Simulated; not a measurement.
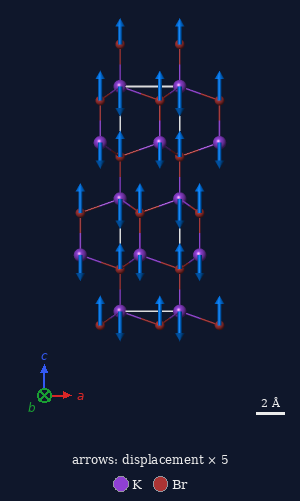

This is a relaxation of solid KBr (built on the 4H polytype type). The starting structure is drawn; blue arrows show the displacements (the part carried along by the change of the cell is left out), 5 times their true length.

A ball-and-stick model of the cell of the calculation, seen along the b axis.

Level of theory: DFT, PBEsol, plane waves, PAW. Settings: plane-wave cutoff 420 eV; k-point mesh 6 × 6 × 2; occupations fermi dirac; smearing width 0.03 eV; no spin polarisation; cell and atoms relaxed; force threshold 0.01 eV/Å; at most 120 steps.

What did the optimiser do to the structure, and how much energy did it gain?

The largest moves relative to the cell, 0.43 Å, are those of K and Br atoms. Largest moves by element: K 0.43 Å, Br 0.43 Å. Cell: a = b 4.960 → 5.507 Å (+11.0 %), c 16.200 → 12.945 Å (−20.1 %). Volume −1.5 %. Near-neighbour distances that change, for instance: Br–K 5.062 → 3.232 Å, Br–K 3.037 → 3.240 Å, Br–K 3.037 → 3.180 Å. New near contacts form: Br–K (5.06 → 3.23 Å). Among the angles between lasting bonds that change: Br–K–Br 109.5° → 89.0°, K–Br–K 109.5° → 89.0°, K–Br–K 109.5° → 90.9°. The space group stays P6_3mc (No. 186). The energy falls by 0.391 eV per cell of the calculation in 12 accepted moves (15 points after the start). Largest force component: 0.025 eV/Å at the start, 0.0046 eV/Å at the end. The pressure goes from 1.66 to 0.02 GPa. The line search rejected the trial steps at points 11, 13 of the run, counted from 0. At 1 point the geometry stayed and the basis and grid were re-selected for the new cell (energy shift of 3.3 meV per cell of the calculation at most each time). Cost: 54 s on 4 threads of Intel(R) Xeon(R) Platinum 8259CL CPU @ 2.50GHz (Skylake/Cascade Lake), with other jobs on the host, peak memory 0.77 GiB.
